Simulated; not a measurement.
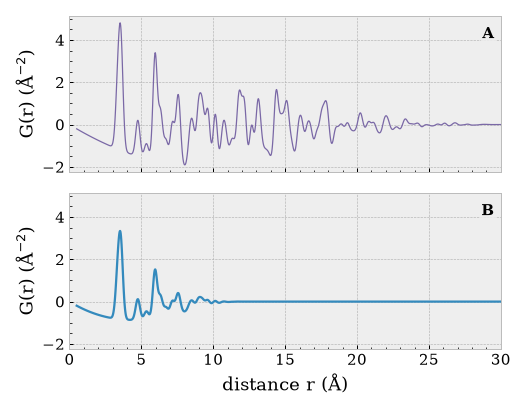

Computed X-ray G(r), with each pair weighted by the product of the atomic numbers (X-ray weights at Q = 0) and a uniform peak width σ = 0.15 Å, for spherical particles of Bi with the bulk structure: the bulk G(r) is multiplied by the envelope of a sphere of diameter D, 1 − 3r/2D + r³/2D³, with no surface relaxation. The number density is 0.033 atoms per Å³. Basis of the simulation: the geometry relaxed with DFT PBEsol, scalar-relativistic, plane waves, PAW; the starting structure was generated, so it need not be a known form of this composition.

Q: The diameters are 12 and 30 Å. Which curve belongs to which?

A: curve A: 30 Å; curve B: 12 Å. The smaller the particle, the sooner the oscillations die out.

The PBEsol cell relaxation behind this took 54 s on one thread (processor not recorded). The program was a development build.
